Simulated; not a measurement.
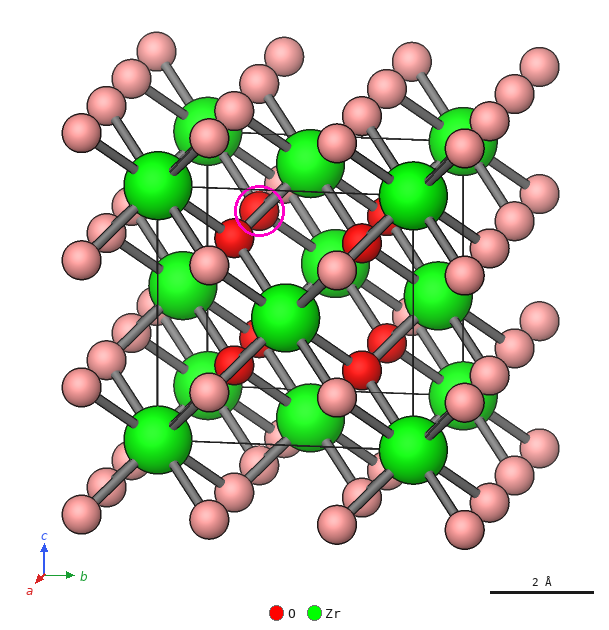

Shown here is a ball-and-stick view of the crystal, taken slightly off an axis. The lines enclose the drawn cell (a repeat of the simulation cell); boundary atoms appear with their images. Atoms of adjacent cells appear where they bond to atoms in the box, in fainter colours.

The lattice constants are a = 5.17 Å, b = 5.06 Å, c = 5.06 Å, α = 90.00°, β = 90.00°, γ = 90.00°.

Question: What is the chemical formula?

Answer: ZrO$_{2}$. The cell holds 4 Zr, 8 O, counting shared atoms by their share.

Question: Name the atom inside the ring and give its neighbours.

Answer: It is an oxygen atom, bonded to four Zr in a tetrahedral arrangement at about 2.2 Å.

Question: What lies around Zr?

Answer: Eight O in a cubic arrangement at about 2.2 Å. Some metal-metal contacts may not be counted.

Question: What is the topology of the bonding, in broad terms?

Answer: The bonds build a three-dimensional framework.

Question: From which higher-symmetry structure does this one deviate slightly?

Answer: Strictly the space group is I4/mmm (No. 139, within 0.01 Å). It is a distorted form of a face-centred cubic structure, space group Fm-3m (No. 225) within 0.25 Å: fluorite (CaF₂ type).

Provenance: a structure type known for this compound. The cell was then strained or its atoms displaced on purpose. It was run through an electronic-structure code as a DFT input.

At this level of theory the cell isn't at rest (stretched, at -5 GPa), so its distances can differ from those at equilibrium, the more so the softer the solid.

Time and hardware: the PBEsol single point behind this (3 atoms in its input) needed 1.4 s of wall time on 4 threads (processor not recorded). The program was a development build.
